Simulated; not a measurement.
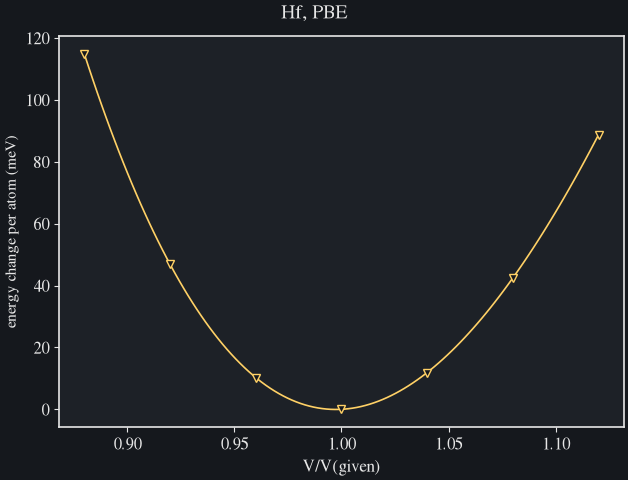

Plotted: energy change per atom against V/V(given) for Hf, space group Im-3m (No. 229).

Structure:
```cif
data_structure
_symmetry_space_group_name_H-M 'P 1'
_symmetry_Int_Tables_number 1
_cell_length_a 3.0726
_cell_length_b 3.0726
_cell_length_c 3.0726
_cell_angle_alpha 109.471
_cell_angle_beta 109.471
_cell_angle_gamma 109.471
_cell_volume 22.33
loop_
_atom_site_label
_atom_site_type_symbol
_atom_site_fract_x
_atom_site_fract_y
_atom_site_fract_z
_atom_site_occupancy
Hf1 Hf 0.00000 0.00000 0.00000 1
```

Calculation: plane-wave DFT, scalar-relativistic PAW made under PBE with cores redone for the functional, no dispersion; the given relaxed cell is scaled uniformly, energy at zero smearing counts from the unscaled cell, pressure at the given Fermi-Dirac smearing is positive in compression. Level: PBE, no spin polarisation.

```json
{"setting": "wave cutoff", "value": "420 eV"}
{"setting": "smearing width", "value": "0.1 eV"}
{"setting": "k mesh", "value": "14×14×14"}
```

V(given) is 22.33 Å³/atom.

From this curve and the settings, what does the calculation give for the pressure at the same points?

The pressure falls from 15.73 GPa at V/V(given) 0.88 to −9.24 GPa at 1.12, and changes sign near 1.00.

| V/V(given) | pressure (GPa) |
| --- | --- |
| 0.88 | 15.73 |
| 0.92 | 9.59 |
| 0.96 | 4.43 |
| 1.00 | 0.09 |
| 1.04 | −3.57 |
| 1.08 | −6.65 |
| 1.12 | −9.24 |

Timing: 7 timed runs behind this (PBE equation of state) took 3.1 to 4.9 s of wall time each (median 3.5 s), on one thread of Intel Xeon Platinum 8259CL (Skylake/Cascade Lake). Launch command: `dft run input.yaml --threads 1 --pin off --max-ram 3584MiB --backend cpu --events-out ev --progress --plain --runs-dir out`. The hosts were shared with other jobs. The program was a development build.
